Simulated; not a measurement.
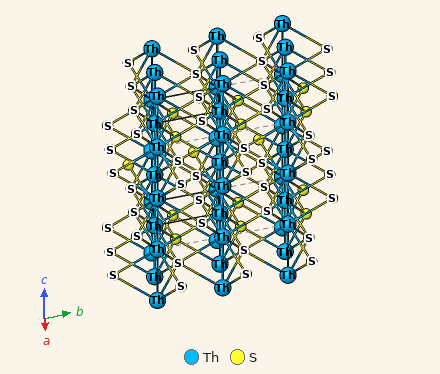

ThS (space group P6_3/mmc, No. 194): the input geometry of an electronic-structure calculation (not necessarily at equilibrium); the starting structure was generated, so it need not be a known form of this composition.

Bonds are taken as S–Th below 3.3 Å and Th–Th below 3.4 Å. The graph is simplified in the usual way: terminal and isolated atoms are pruned, two-connected atoms become edges.

### What kind of net remains, and which atoms are its nodes?

A binodal (6,8)-connected, three-periodic net: S is a 6-connected node; Th is an 8-connected node, in the ratio 1:1.

### Is the net interpenetrated?

It is a single net, without interpenetration.

### Give the point symbol of each node (shortest cycle at each angle).

S: 3³·4⁶·5⁶; Th: 3⁶·4¹²·5⁶·6⁴.

The simplified net, drawn on the atoms' positions. Nodes are coloured by element. Edges to nodes outside the piece are drawn as stubs.

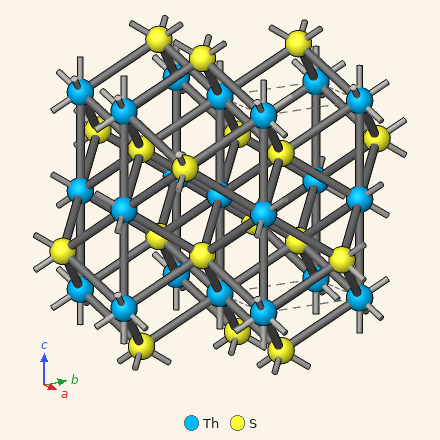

Run time: a run of the LDA single point behind this (4 atoms in its input) took 2.2 s on 4 threads of Arm Neoverse N1, with a peak memory of 0.41 GiB. The host was shared with other jobs. The program was a development build.
